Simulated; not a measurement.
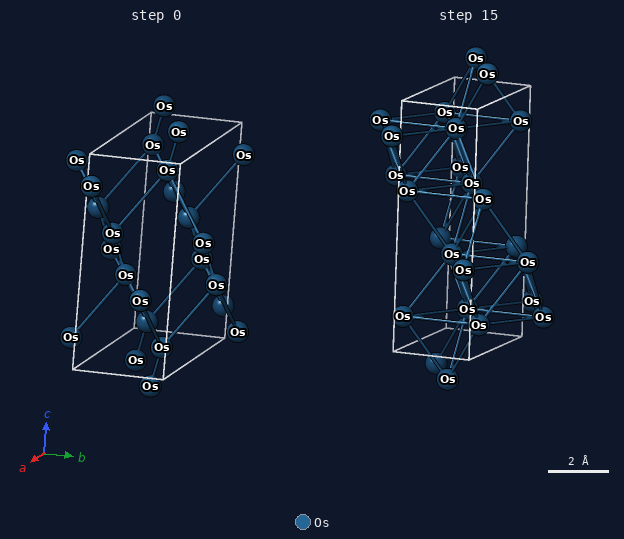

The structure of a crystal of Os (built on the F_15 type) (coarse preliminary run) before (left) and after (right) a relaxation, at one scale.

A ball-and-stick model of the conventional cell (2 times the calculation's cell), seen slightly off an axis. Lengths and directions refer to the drawn axes.

Case: F type (C2/c, No. 15).

Computed with an electronic-structure code, DFT PBE, scalar-relativistic, plane waves, PAW. Set-up: plane-wave cutoff 420 eV; k-point mesh 6 × 6 × 4; occupations gaussian; smearing width 0.1 eV; no spin polarisation; cell and atoms relaxed; force threshold 0.04 eV/Å; at most 70 steps.

> Describe what moved and what it gained.

After 13 accepted moves (15 points after the start) the energy has fallen by 15435 meV per atom. The largest force component goes from 130 to 0.00039 eV/Å. Pressure: 347.76 GPa at the start and −0.02 GPa at the end. At 2 points the geometry stayed and the basis and grid were re-selected for the new cell (energy shift of 18.9 meV per atom at most each time). The largest moves relative to the cell, 0.60 Å, are those of Os atoms. The volume changes by −12.9 %, with a 5.542 → 4.787 Å (−13.6 %), b 3.305 → 2.764 Å (−16.4 %), c 7.335 → 8.644 Å (+17.8 %), β 102.2° → 90.0°. Near-neighbour distances that change, for instance: Os–Os 1.499 → 2.686 Å, Os–Os 3.279 → 2.686 Å, Os–Os 3.305 → 2.764 Å, Os–Os 3.200 → 2.686 Å. New near contacts form: Os–Os (3.28 → 2.69 Å). Bond angles that change, for instance: Os–Os–Os 122.3° → 107.1°, Os–Os–Os 71.0° → 61.9°, Os–Os–Os 138.4° → 145.4°. The space group (tolerance 0.01 Å) goes from C2/c (No. 15) to P6_3/mmc (No. 194). The run took about 50 core-seconds on a shared host.
